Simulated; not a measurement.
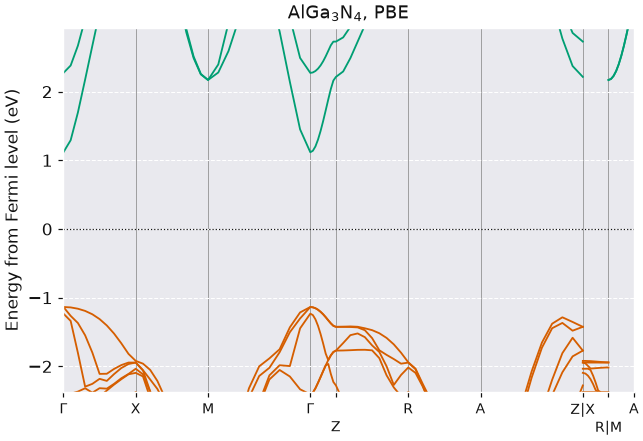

Band structure. Energies are counted from the Fermi level.

> Which Bravais lattice do the labels of the path belong to?

A primitive tetragonal lattice: the path Γ–X–M–Γ–Z–R–A–Z|X–R|M–A runs through the special points of its Brillouin zone.

System: AlGa3N4 (ordered alloy on zincblende lattice), space group P-4m2, 8 atoms in the cell, relaxed with r2SCAN.

```
Al N Ga
1.0
     3.15985    0.00000    0.00000
     0.00000    3.15985    0.00000
     0.00000    0.00000    8.91858
Al N Ga
1 4 3
Direct
  0.00000 0.00000 0.00000
  0.00000 0.50000 0.11762
  0.50000 0.00000 0.37309
  0.00000 0.50000 0.62691
  0.50000 0.00000 0.88238
  0.50000 0.50000 0.24591
  0.00000 0.00000 0.50000
  0.50000 0.50000 0.75409
```

Computed with an electronic-structure code: PBE, built-in PAW set, no spin polarisation, no spin-orbit coupling, 8×8×4 k mesh, 420 eV cutoff.

> Read off the fundamental gap and say whether it is direct.

A semiconductor. The gap along this path is 2.25 eV and direct: both edges lie at Γ.

LDA, GGA and most meta-GGA functionals understate gaps. The cell is at 6 GPa in this functional. The cell was built by a generator and needn't be a form met in nature.

Run time: the PBE band structure behind this (8 atoms in its input) needed 8.5 s on 4 threads of Arm Neoverse V1, with a peak memory of 0.46 GiB. The command was `dft run input.yaml --threads 4 --pin off --max-ram 6451MiB --backend cpu --events-out ev --progress --plain --runs-dir out`. The host was shared, and the program was a development build.
